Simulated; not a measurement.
## What a change does: single-point calculation on Pt

System: Pt (1 atom in the cell).
Method of the first run: DFT, r2SCAN, plane waves (500 eV) with PAW, scalar-relativistic, spin-polarised.

Text and figures count atoms from 1; the logs count them from 0 in places.

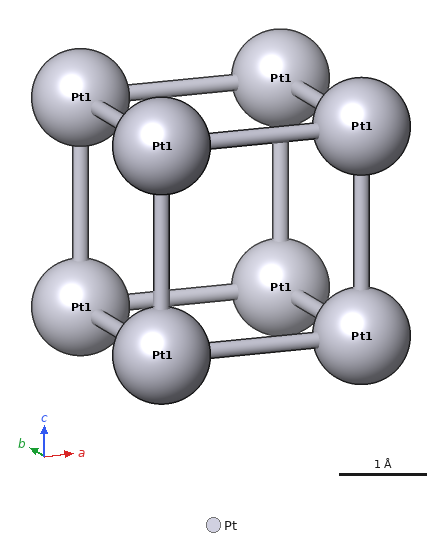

The structure (ball-and-stick view of the cell of the calculation, seen slightly off an axis; atoms are numbered from 1 in the order of the input).

## Input file, the first run
```yaml
crystal:
  lattice:
    - [2.4947844635, 0.0, 0.0]
    - [0.0, 2.4947844635, 0.0]
    - [0.0, 0.0, 2.4947844635]
  atoms:
    - { symbol: Pt, position: [0.0, 0.0, 0.0], spin: 1.0 }
hamiltonian:
  xc: r2scan
  pseudopotentials:
    kind: paw
    paw:
      Pt: "pseudopotentials/Pt.paw"
basis:
  ecutwfc: 500
  fft_grid_basis: typed
kpoints:
  mp_grid: { grid: [20, 20, 20], shift: [0, 0, 0] }
magnetization:
  spin_polarized: true
scf:
  occupations: { method: fermi_dirac, width: 0.05 }
output:
  stress: true
```

Hardware: 2 threads of an x86-64 CPU, shared host.

## Output, shortened to warnings, some set-up lines, iterations and results (the first run)
```
WARN: the starting moments were not kept: the SCF closed with an absolute magnetisation of 2.9e-6 μB, where they sum to 1 μB in size (1 site). That is at most 0.1 of that sum. Measured as dr2_m measures the in/out step, that magnetisation stands 4.9e-12 eV from none, at or under the dr2_threshold of 1.0e-7 eV: it is no larger than a step whose dr2_m would equal this threshold. The system may hold …
Basis set: ecut = 500 eV, 389 PW (Γ), exchange–correlation on 80×80×80 points (64 copies of the dense FFT grid, shifted against one another)
Symmetry: 48 space group operations
k-points: 286 of 8000
Initial density: superposition of atomic densities (chi_scale 0.1, normalization cell)
[...]
SCF iter   1: F=—  HF=-12536.143238 eV  |F-HF|=—  |Δ(HF+E_count)|=         —  Δρ=4.90e-2 (↑4.90e-2 ↓2.76e-2)  dr2=5.70e-1  dr2_τ=1.03e-2  dr2_m=5.56e-2  M=0.541 μB ∫|m|=0.548 …
SCF iter   2: F=—  HF=-12535.968786 eV  |F-HF|=—  |Δ(HF+E_count)|=   1.74e-1  Δρ=2.54e-2 (↑2.54e-2 ↓1.73e-2)  dr2=1.39e-1  dr2_τ=7.29e-3  dr2_m=9.83e-3  M=0.493 μB ∫|m|=0.505 …
SCF iter   3: F=—  HF=-12536.173100 eV  |F-HF|=—  |Δ(HF+E_count)|=         —  Δρ=2.93e-2 (↑2.93e-2 ↓2.09e-2)  dr2=4.15e-2  dr2_τ=1.11e-2  dr2_m=7.29e-2  M=0.098 μB ∫|m|=0.115 …
SCF iter   4: F=—  HF=-12536.160169 eV  |F-HF|=—  |Δ(HF+E_count)|=   1.29e-2  Δρ=1.90e-2 (↑1.90e-2 ↓1.64e-2)  dr2=1.12e-2  dr2_τ=1.17e-3  dr2_m=3.64e-2  M=0.072 μB ∫|m|=0.082 …
SCF iter   5: F=—  HF=-12536.153095 eV  |F-HF|=—  |Δ(HF+E_count)|=   7.07e-3  Δρ=8.37e-3 (↑7.48e-3 ↓8.37e-3)  dr2=1.46e-3  dr2_τ=2.18e-4  dr2_m=7.28e-3  M=0.021 μB ∫|m|=0.029 …
[... 11 lines ...]
SCF iter  17: F=—  HF=-12536.147528 eV  |F-HF|=—  |Δ(HF+E_count)|=  3.58e-10  Δρ=7.70e-7 (↑4.12e-7 ↓7.70e-7)  dr2=2.69e-11  dr2_τ=6.88e-12  dr2_m=4.70e-11  M=-0.000 μB …
SCF iter  18: F=—  HF=-12536.147528 eV  |F-HF|=—  |Δ(HF+E_count)|=  4.55e-11  Δρ=6.98e-7 (↑6.11e-7 ↓6.98e-7)  dr2=1.51e-12  dr2_τ=8.64e-12  dr2_m=6.08e-11  M=-0.000 μB …
SCF iter  19: F=—  HF=-12536.147528 eV  |F-HF|=—  |Δ(HF+E_count)|=  8.00e-11  Δρ=4.34e-7 (↑4.29e-7 ↓4.34e-7)  dr2=1.49e-14  dr2_τ=3.77e-12  dr2_m=2.65e-11  M=-0.000 μB …
SCF iter  20: F=-12536.147528 eV  HF=-12536.147528 eV  |F-HF|=7.28e-12  |Δ(HF+E_count)|=  6.18e-11  Δρ=1.44e-7 (↑1.34e-7 ↓1.44e-7)  dr2=5.47e-14  dr2_τ=3.87e-13  …
SCF 1 converged in 20 iterations: F = -12536.147528 eV  dr2 = 5.47e-14
WARN: the starting moments were not kept: the SCF closed with an absolute magnetisation of 2.9e-6 μB, where they sum to 1 μB in size (1 site). That is at most 0.1 of that sum. Measured as dr2_m measures the in/out step, that magnetisation stands 4.9e-12 eV from none, at or under the dr2_threshold …
this state was not tested for a lower state beside it, because the mixer in use, unlike msr1, does not test its closes by its own steps (another_mixer; see scf.mixing.algorithm and scf.lower_state_search)
SCF converged after 20 iterations
Magnetization: -0.0000 μB (9.0000 up, 9.0000 down)
Absolute magnetization: 0.0000 μB (∫|ρ↑−ρ↓|, with the PAW one-centre terms)
Spin contamination: 0.0000 ħ² per cell (⟨S²⟩ above its minimum at these occupations)
Per-site moments (μB) at R_I (Å): [(-2.6482067442677423e-6, 1.0290985911937498)]
Free energy (F): -12536.147528 eV
Harris-Foulkes:  -12536.147528 eV  (|F-HF|=7.28e-12)
Internal energy: -12536.138195 eV  (E = F + TS)
E sigma→0 (E₀):  -12536.142862 eV
Entropy (-TS):   -0.009334 eV (-9.334 meV/atom)
Fermi energy:    22.279098 eV
--- Per-component energies (eV) ---
  E_band       = -163.885379
  E_kinetic    = 643.489565
  E_local      = -1600.607177  (includes V_loc(G=0)·N_el)
  E_nonlocal   = 202.721283
  E_hartree    = 604.321507
[...]
```

For the second run the input was changed thus:
```diff
-    - [2.4947844635, 0.0, 0.0]
-    - [0.0, 2.4947844635, 0.0]
-    - [0.0, 0.0, 2.4947844635]
+    - [2.7036147945, 0.0, 0.0]
+    - [0.0, 2.7036147945, 0.0]
+    - [0.0, 0.0, 2.7036147945]
```

How does the second run compare with the first run?

With the same functional and potentials, the second run lies 87.2 meV per atom lower. The pressure goes from 36.93 to −17.02 GPa. The volume per atom goes from 15.53 to 19.76 Å³. The SCF takes 21 iterations against 20. The plane waves at Γ go from 389 to 485.

## Output, shortened to warnings, some set-up lines, iterations and results (the second run)
```
WARN: the starting moments were not kept: the SCF closed with an absolute magnetisation of 9.9e-7 μB, where they sum to 1 μB in size (1 site). That is at most 0.1 of that sum. Measured as dr2_m measures the in/out step, that magnetisation stands 5.3e-13 eV from none, at or under the dr2_threshold of 1.0e-7 eV: it is no larger than a step whose dr2_m would equal this threshold. The system may hold …
Basis set: ecut = 500 eV, 485 PW (Γ), exchange–correlation on 80×80×80 points (64 copies of the dense FFT grid, shifted against one another)
Symmetry: 48 space group operations
k-points: 286 of 8000
Initial density: superposition of atomic densities (chi_scale 0.1, normalization cell)
[...]
SCF iter   1: F=—  HF=-12536.188962 eV  |F-HF|=—  |Δ(HF+E_count)|=         —  Δρ=3.96e-2 (↑3.96e-2 ↓2.24e-2)  dr2=5.80e-1  dr2_τ=1.10e-2  dr2_m=3.58e-2  M=0.607 μB ∫|m|=0.617 …
SCF iter   2: F=—  HF=-12536.048432 eV  |F-HF|=—  |Δ(HF+E_count)|=   1.41e-1  Δρ=2.06e-2 (↑2.06e-2 ↓1.47e-2)  dr2=1.49e-1  dr2_τ=5.87e-3  dr2_m=6.13e-3  M=0.523 μB ∫|m|=0.547 …
SCF iter   3: F=—  HF=-12536.246679 eV  |F-HF|=—  |Δ(HF+E_count)|=         —  Δρ=2.35e-2 (↑2.35e-2 ↓1.59e-2)  dr2=4.40e-2  dr2_τ=8.20e-3  dr2_m=5.17e-2  M=0.165 μB ∫|m|=0.186 …
SCF iter   4: F=—  HF=-12536.248034 eV  |F-HF|=—  |Δ(HF+E_count)|=   1.36e-3  Δρ=1.57e-2 (↑1.57e-2 ↓1.35e-2)  dr2=1.28e-2  dr2_τ=1.27e-3  dr2_m=2.86e-2  M=0.104 μB ∫|m|=0.118 …
SCF iter   5: F=—  HF=-12536.242850 eV  |F-HF|=—  |Δ(HF+E_count)|=   5.18e-3  Δρ=7.60e-3 (↑6.72e-3 ↓7.60e-3)  dr2=1.80e-3  dr2_τ=2.11e-4  dr2_m=7.21e-3  M=0.016 μB ∫|m|=0.028 …
[... 12 lines ...]
SCF iter  18: F=—  HF=-12536.234755 eV  |F-HF|=—  |Δ(HF+E_count)|=   2.83e-8  Δρ=2.06e-6 (↑2.06e-6 ↓1.42e-6)  dr2=1.14e-10  dr2_τ=7.48e-11  dr2_m=5.18e-10  M=0.000 μB …
SCF iter  19: F=—  HF=-12536.234755 eV  |F-HF|=—  |Δ(HF+E_count)|=   3.88e-9  Δρ=3.68e-7 (↑2.37e-7 ↓3.68e-7)  dr2=7.70e-12  dr2_τ=9.78e-13  dr2_m=1.58e-11  M=-0.000 μB …
SCF iter  20: F=—  HF=-12536.234755 eV  |F-HF|=—  |Δ(HF+E_count)|=  2.20e-10  Δρ=3.66e-7 (↑3.29e-7 ↓3.66e-7)  dr2=4.06e-13  dr2_τ=1.04e-12  dr2_m=2.18e-11  M=-0.000 μB …
SCF iter  21: F=-12536.234755 eV  HF=-12536.234755 eV  |F-HF|=2.18e-11  |Δ(HF+E_count)|=  3.84e-10  Δρ=1.66e-7 (↑1.34e-7 ↓1.66e-7)  dr2=1.88e-11  dr2_τ=2.70e-13  …
SCF 1 converged in 21 iterations: F = -12536.234755 eV  dr2 = 1.88e-11
WARN: the starting moments were not kept: the SCF closed with an absolute magnetisation of 9.9e-7 μB, where they sum to 1 μB in size (1 site). That is at most 0.1 of that sum. Measured as dr2_m measures the in/out step, that magnetisation stands 5.3e-13 eV from none, at or under the dr2_threshold …
this state was not tested for a lower state beside it, because the mixer in use, unlike msr1, does not test its closes by its own steps (another_mixer; see scf.mixing.algorithm and scf.lower_state_search)
SCF converged after 21 iterations
Magnetization: 0.0000 μB (9.0000 up, 9.0000 down)
Absolute magnetization: 0.0000 μB (∫|ρ↑−ρ↓|, with the PAW one-centre terms)
Spin contamination: 0.0000 ħ² per cell (⟨S²⟩ above its minimum at these occupations)
Per-site moments (μB) at R_I (Å): [(5.188063950675602e-7, 1.11524110273125)]
Free energy (F): -12536.234755 eV
Harris-Foulkes:  -12536.234755 eV  (|F-HF|=2.18e-11)
Internal energy: -12536.221236 eV  (E = F + TS)
E sigma→0 (E₀):  -12536.227995 eV
Entropy (-TS):   -0.013519 eV (-13.519 meV/atom)
Fermi energy:    15.871431 eV
--- Per-component energies (eV) ---
  E_band       = -261.023096
  E_kinetic    = 635.327058
  E_local      = -1907.648726  (includes V_loc(G=0)·N_el)
  E_nonlocal   = 202.712202
  E_hartree    = 710.309535
[...]
```

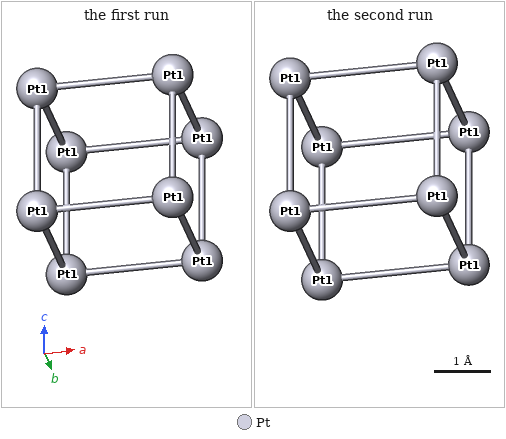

The two input geometries at one scale (ball-and-stick view of the cell of the calculation, seen at an oblique angle). The atoms keep their places relative to the cell (all moves are under 0.005 Å). The drawn cell changes as follows: a = b = c 2.495 → 2.704 Å (+8.4 %); the volume changes by +27.3 %. Among the contacts that change: Pt1–Pt1 2.495 → 2.704 Å.

## The two runs side by side

| quantity | the first run | the second run |
| --- | --- | --- |
| outcome | converged | converged |
| free energy per atom (eV) | −12536.1475 | −12536.2348 |
| energy per atom, smearing taken to zero (eV) | −12536.1429 | −12536.2280 |
| net moment of the cell (μB) | 0.00 | 0.00 |
| absolute moment of the cell (μB) | 0.00 | 0.00 |
| pressure (GPa) | 36.93 | −17.02 |
| volume per atom (Å³) | 15.53 | 19.76 |
| SCF iterations | 20 | 21 |
| irreducible k-points | 286 | 286 |
| plane waves at Γ | 389 | 485 |
| wall time (shared host) | 17 s | 29 s |

For both runs: Warnings: starting moments were lost or changed; no lower state was ruled out. Spin–orbit coupling is left out, which matters for Pt. For the first run: The cell is under a pressure of 37 GPa at this level, so it is not at its volume of zero pressure. For the second run: The cell is under a tension of 17.0 GPa at this level, so it is not at its volume of zero pressure.

Hardware for the timed run behind this: 2 threads of Arm Neoverse V1. The machine was shared with other jobs. The program was a development build.
